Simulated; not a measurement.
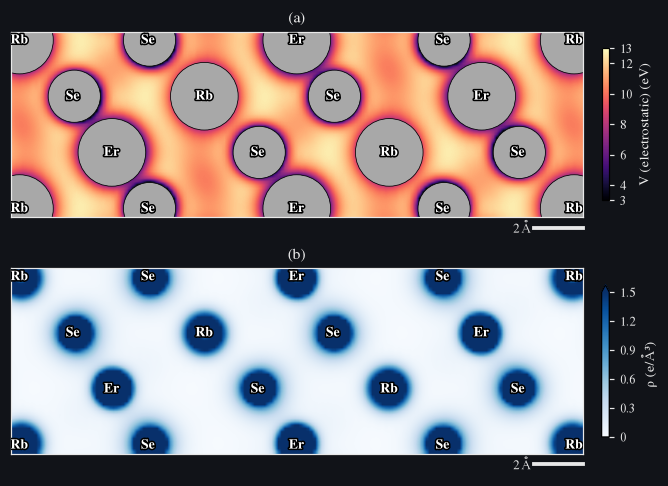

Figure 1: RbErSe2. (a) electrostatic potential (local pseudopotential plus Hartree) felt by an electron; (b) valence electron density on the (110) plane of the conventional cell. Grey discs cover the atomic cores in the potential map.

Space group R-3m; a generated structure, not necessarily the stable one; changed on purpose from its base cell (volume × 0.88, shape and atoms relaxed); computed pressure about 6 GPa in this cell; computed without spin polarisation; no Hubbard U on the f states and no spin–orbit coupling.

These are results of DFT PBE, scalar-relativistic, plane waves, PAW; 4f electrons in the core of a trivalent norm-conserving potential, not measurements.

The density is the valence pseudo-density of a pseudopotential calculation; it isn't the true density close to the nuclei.

> What do the fields say about this system?

The plane passes through Rb, Er and Se nuclei.
Er–Se (2.80 Å): ρ is about 0.3 e/Å³ halfway.
Rb–Se (3.25 Å): the density is about 0.12 e/Å³ at the midpoint.
Between the atoms the lowest density in this plane is 0.01 e/Å³.
Outside the cores the potential energy rises away from the atoms and is highest about 2.3 Å from the nearest atoms; its zero is arbitrary.

Run time: the PBE fixed-volume relaxation behind this (4 atoms in its input) took 64 s of wall time on one thread of Arm Neoverse V1, with a peak memory of 0.57 GiB. Command: `dft run input.yaml --threads 1 --pin off --max-ram 2816MiB --backend cpu --events-out ev --progress --plain --runs-dir out`. The host was shared with other jobs. The program was a development build.
